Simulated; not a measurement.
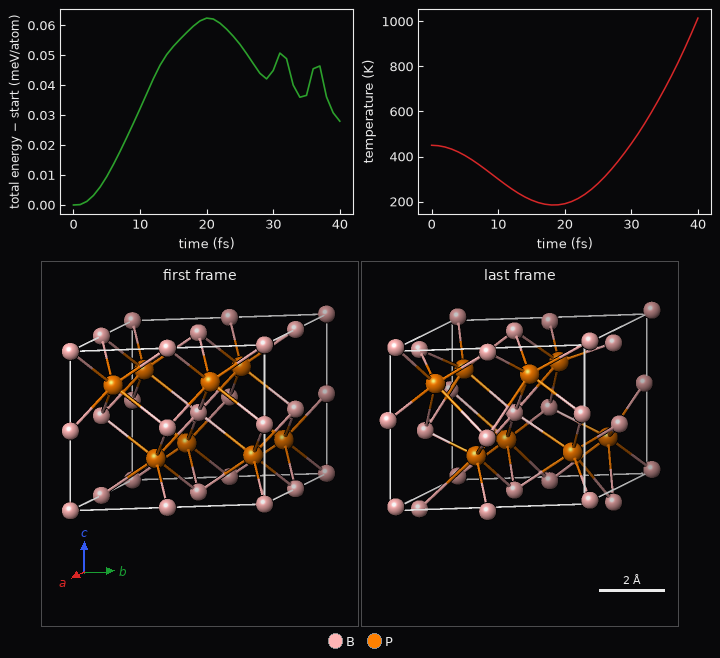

A Born-Oppenheimer molecular dynamics run of a 16-atom cell of BP (built on the NiAs type), 40 fs long. The picture is a ball-and-stick view of the simulation cell, seen slightly off an axis. Bonds to atoms that aren't drawn are left out.

Method: DFT, PBE, plane waves, PAW. Run with plane-wave cutoff 420 eV; k-point mesh 3 × 3 × 4; Fermi-Dirac smearing 0.039 eV; constant energy (NVE); velocities drawn for 450 K; time step 1 fs.

Input file:
```yaml
crystal:
  lattice:
    - [6.1598173775, 0.0, 0.0]
    - [-3.0799086887, 5.3345583316, 0.0]
    - [0.0, 0.0, 5.0145727567]
  atoms:
    - { symbol: B, position: [0.0, 0.0, 0.0] }
    - { symbol: B, position: [0.0, 0.0, 0.5] }
    - { symbol: P, position: [0.1666666667, 0.3333333333, 0.25] }
    - { symbol: P, position: [0.3333333333, 0.1666666667, 0.75] }
    - { symbol: B, position: [0.0, 0.5, 0.0] }
    - { symbol: B, position: [0.0, 0.5, 0.5] }
    - { symbol: P, position: [0.1666666667, 0.8333333333, 0.25] }
    - { symbol: P, position: [0.3333333333, 0.6666666667, 0.75] }
    - { symbol: B, position: [0.5, 0.0, 0.0] }
    - { symbol: B, position: [0.5, 0.0, 0.5] }
    - { symbol: P, position: [0.6666666667, 0.3333333333, 0.25] }
    - { symbol: P, position: [0.8333333333, 0.1666666667, 0.75] }
    - { symbol: B, position: [0.5, 0.5, 0.0] }
    - { symbol: B, position: [0.5, 0.5, 0.5] }
    - { symbol: P, position: [0.6666666667, 0.8333333333, 0.25] }
    - { symbol: P, position: [0.8333333333, 0.6666666667, 0.75] }
kpoints:
  mp_grid: { grid: [3, 3, 4] }
hamiltonian:
  xc: pbe
scf:
  occupations: { method: fermi_dirac, width: 0.039 }
md:
  ensemble: nve
  temperature: 450
  timestep: 1.0
  n_steps: 40
  initial_velocities: maxwell_boltzmann
  seed: 2546
```

Run as
```bash
dft run input.yaml --threads 4 --pin off --max-ram 3686MiB --backend cpu --events-out ev --progress --plain --runs-dir out
```

> How well is the energy conserved, and can the run be trusted?

The total energy stays between 0 and 0.062 meV per atom of its start. A straight-line fit has a slope that amounts to +0.034 meV per atom over 40 fs (under 0.1 % of the mean kinetic energy), and the ripple about it is under 0.1 % of the kinetic energy's fluctuation. With a drift under 2 % and a ripple under 7 %, the integration is accurate. The mean temperature in the second half is 509 K (standard deviation 256 K). The potential energy is still drifting at the end, so the run hasn't reached equilibrium. The potential energy in the second half lies on average 7.1 meV per atom below the first frame.

Run time: the PBE dynamics run behind this (16 atoms in its input) needed 2.4 min (wall time) on 4 threads of Arm Neoverse N1, with a peak memory of 0.59 GiB. The host was shared, so the time is rough. The program was a development build.
